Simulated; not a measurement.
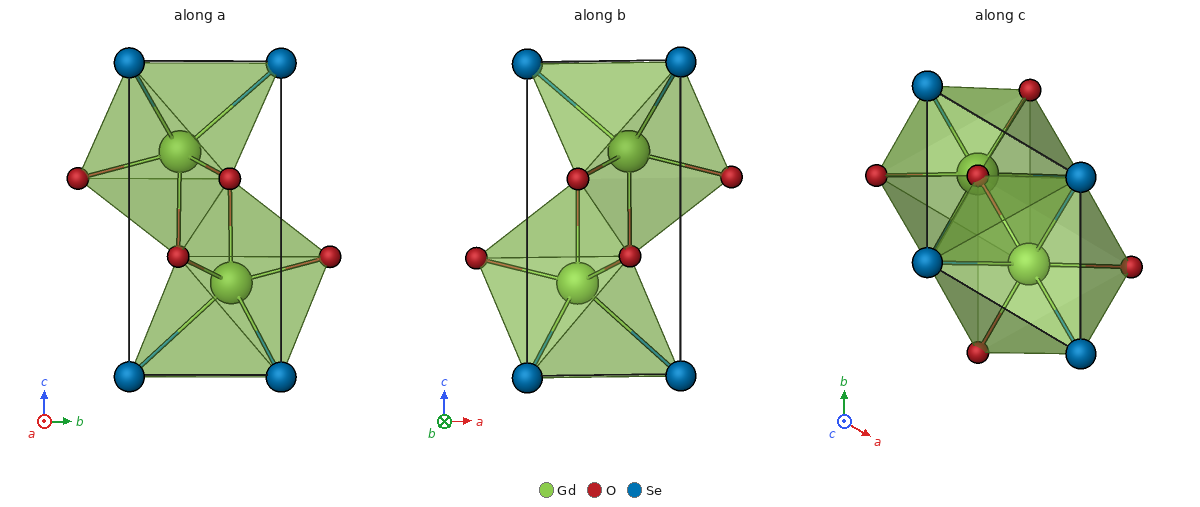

We look at a polyhedral model of the crystal along the a axis, along the b axis and along the c axis. Lines trace the edges of the unit cell. Some atoms of the next cells are drawn as well.

Lattice: a = 3.924 Å, b = 3.880 Å, c = 6.896 Å, α = 90.59°, β = 89.04°, γ = 120.74°.

Bonds are drawn for Gd–O up to 2.87 Å, Gd–Se up to 3.77 Å (cut-off distances).

The composition is Gd$_{2}$SeO$_{2}$.

### What is the coordination of Gd?

Four O and three Se (about 2.2 to 2.4 Å to O, 2.9 to 3.1 Å to Se).

### What is the topology of the bonding, in broad terms?

The bonds build a three-dimensional framework.

### What is the undistorted parent?

It is a distorted form of a primitive hexagonal structure, space group P-3m1 (No. 164) within 0.25 Å: La₂O₂S type.

The structure was taken from a structure type known for this compound. The cell was then strained or its atoms displaced on purpose. It went into a calculation with the program.

Time and hardware: the r2SCAN single point behind this (5 atoms in its input) took 3.2 min of wall time on 4 threads of Arm Neoverse V1, with a peak memory of 1.7 GiB. The host was shared, so the time is rough. The program was a development build.
